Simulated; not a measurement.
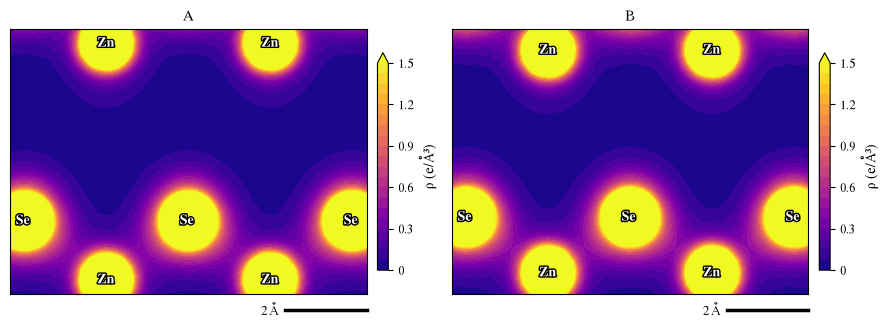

ZnSe. The valence charge density (pseudo) of two cells that differ in size and shape, on the (11̄0) plane of each (indices in the axes of the calculation cell), at one length scale and on one colour scale: A has 23.2 Å³ an atom and B 21.8.

Method: DFT, HSE06, plane waves, PAW.

The density is the valence pseudo-density of a PAW calculation; it isn't the true density close to the nuclei.

Question: What changes from the larger cell to the smaller?

Answer: From the larger cell to the smaller, the shortest Zn–Se contact goes from 2.47 to 2.42 Å, and the density at its midpoint from 0.46 to 0.49 e/Å³; the pressure goes from 0.0 to 4.2 GPa; the Kohn–Sham gap goes from 2.3 eV to 2.5 eV.

Cost: of two timed runs behind this (HSE06 single point), the shorter needed 23 s of wall time and the longer 44 s, on one NVIDIA H100 GPU, with 2 threads of AMD EPYC 7R13 (Zen 3). Shared hosts; development build.
